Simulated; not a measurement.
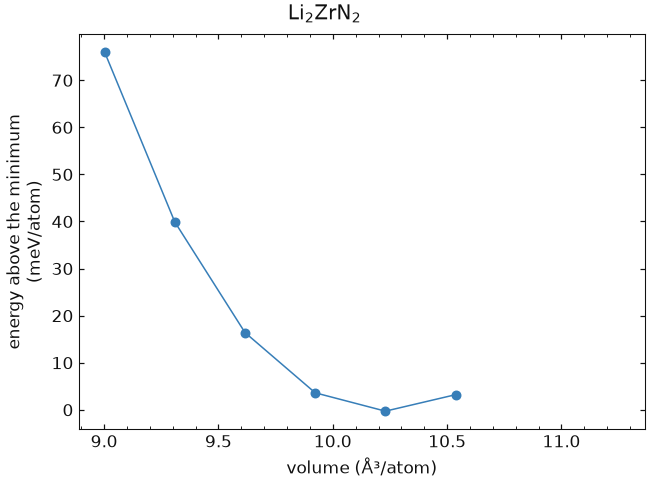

The picture above shows the energy above the minimum against volume for Li₂ZrN₂, space group P-3m1 (No. 164) (cell built by us, not taken from a database).

Structure:
```cif
data_structure
_symmetry_space_group_name_H-M 'P 1'
_symmetry_Int_Tables_number 1
_cell_length_a 3.2863
_cell_length_b 3.2863
_cell_length_c 5.4687
_cell_angle_alpha 90.000
_cell_angle_beta 90.000
_cell_angle_gamma 120.000
_cell_volume 51.15
loop_
_atom_site_label
_atom_site_type_symbol
_atom_site_fract_x
_atom_site_fract_y
_atom_site_fract_z
_atom_site_occupancy
Li1 Li 0.66667 0.33333 0.61794 1
Li2 Li 0.33333 0.66667 0.38206 1
Zr1 Zr 0.00000 0.00000 0.00000 1
N1 N 0.66667 0.33333 0.22259 1
N2 N 0.33333 0.66667 0.77741 1
```

How it was computed, with an electronic-structure code: third-order Birch-Murnaghan fit to density functional energies at scaled volumes of the given relaxed cell, shape and atoms relaxed at each volume; energies count from the fitted minimum; plane waves with PAW datasets, Γ-centred k mesh. Level: PBE, no spin polarisation.

wave cutoff 420 eV; k mesh 12×12×6; occupations Gaussian; smearing width 0.02 eV.

The points at volume 10.844 Å³/atom and 11.253 Å³/atom are left out of the plot. What values does the calculation give there?

```tsv
volume (Å³/atom)	energy above the minimum (meV/atom)
10.844	12.2
11.253	29.9
```

Wall-clock times with 5 atoms in the input, where recorded: PBE cell relaxation, 55 s; PBE fixed-volume relaxation (7 runs), 45 to 91 s each. They ran on one thread of Intel Xeon at 2.5 GHz (Skylake/Cascade Lake). The times give a sense of scale, and aren't a controlled comparison. The hosts were shared with other jobs. The program was a development build.
